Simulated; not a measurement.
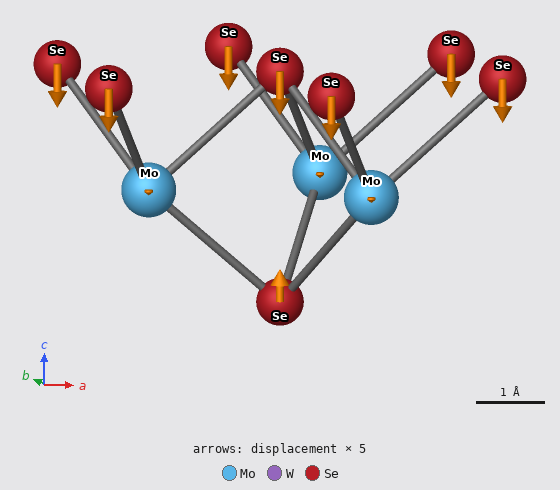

This is a relaxation of crystalline Mo3WSe8 (a generated structure, set up in P-6m2) (coarse preliminary run). The starting structure is drawn; orange arrows show the displacements (the part carried along by the change of the cell is left out), 5 times their true length.

A ball-and-stick model of the atoms within 4.2 Å of the atom that moves most (axes of the cell of the calculation), seen slightly off an axis.

Level of theory: DFT PBE, scalar-relativistic, plane waves, PAW. Set-up: plane-wave cutoff 420 eV; k-point mesh 6 × 6 × 1; occupations gaussian; smearing width 0.1 eV; collinear spin; cell and atoms relaxed; force threshold 0.04 eV/Å; at most 70 steps.

**What happened in the run?**

After 4 accepted moves (5 points after the start) the energy has fallen by 75.8 meV per atom. The largest force component goes from 1.2 to 0.012 eV/Å. The pressure goes from −8.94 to −0.03 GPa. At 1 point the geometry stayed and the basis and grid were re-selected for the new cell (energy shift of 0.1 meV per atom at most each time). The largest moves relative to the cell, 0.13 Å, are those of Se atoms. By element the largest moves are Se 0.13 Å, Mo 0.02 Å. W stays in place. Cell: a = b 3.451 → 3.324 Å (−3.7 %), c 28.835 → 29.950 Å (+3.9 %). Volume −3.6 %. Among the contacts that change: Mo–Se 2.629 → 2.542 Å. The space group stays P-6m2 (No. 187). The program noted that the starting moments weren't kept. Cost: 2.8 min on 4 threads of Intel(R) Xeon(R) Processor @ 2.50GHz (Skylake/Cascade Lake), on a shared host, peak memory 1.2 GiB.

Limits of the set-up: without a dispersion correction the spacing of layers or molecules that only dispersion holds together is unreliable.
